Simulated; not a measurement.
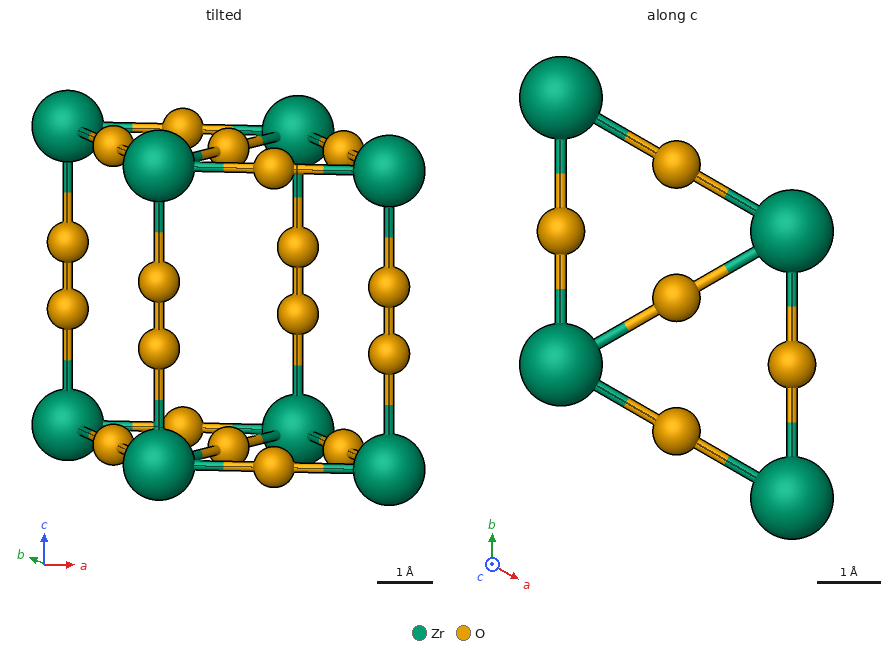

Ball-and-stick model, viewed slightly off an axis and along the c axis. The conventional unit cell is drawn as a box. Cell: a = 4.29 Å, b = 4.29 Å, c = 5.63 Å, α = 90.00°, β = 90.00°, γ = 120.00°.

The model was built from a random cell made by a generator, so it need not be a real form of the compound. Earlier steps of the study may have refined or changed the cell and positions. The program was used for an electronic-structure calculation on it.

**Explain the picture.**

The structure is one of ZrO₅. Space group: P6/mmm (No. 191). Lattice: primitive hexagonal. The cell comprises 1 formula unit: 1 Zr, 5 O. Each Zr atom is coordinated by eight O at about 2.1 Å. O takes two kinds of site: 3f with two Zr in a linear arrangement at about 2.1 Å; 2e with one Zr and one O in a nearly linear arrangement (about 2.2 Å to Zr, 1.3 Å to O). The bonds build a three-dimensional framework.

Calculation details: unnamed code, DFT PBE, scalar-relativistic, plane waves, PAW; E_cut = 420 eV, the zone sampled with 12×12×8 points, Gaussian smearing of 0.1 eV, collinear spins.

**Which atoms carry magnetic moments in this run, and how do they order?**

The state reached is ferromagnetic. Sizes: O 0.3 μB; net moment 1.3 μB in the run's cell of 6 atoms.

**Does it come out as a metal, or with a gap?**

No gap: in this calculation bands cross the Fermi level.

**What does a Bader analysis give?**

Zr +2.62 e; O -0.69 to -0.27 e.

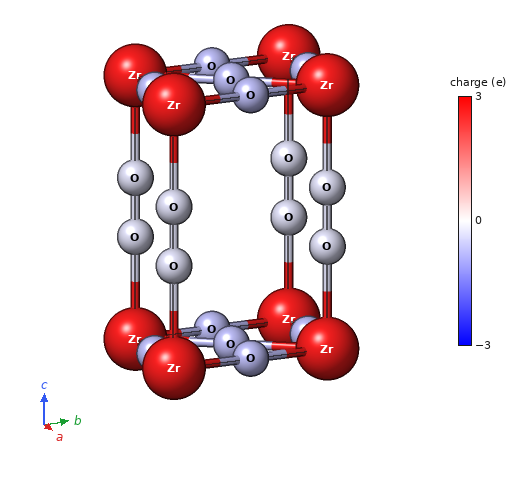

The atoms coloured by those charges. The run's cell of 6 atoms is drawn.

**Does this geometry sit at a stationary point of the energy?**

Yes. All forces vanish to within 0.01 eV/Å. The pressure is 0.0 GPa, close to zero.

Run time: the run behind this (6 atoms in its input, 2 SCF iterations) took 2.1 min on one thread of Arm Neoverse V1, with a peak memory of 0.67 GiB. The command was `dft run input.yaml --threads 1 --pin off --max-ram 2560MiB --backend cpu --events-out ev --progress --plain --runs-dir out`. The host was shared, and the program was a development build.
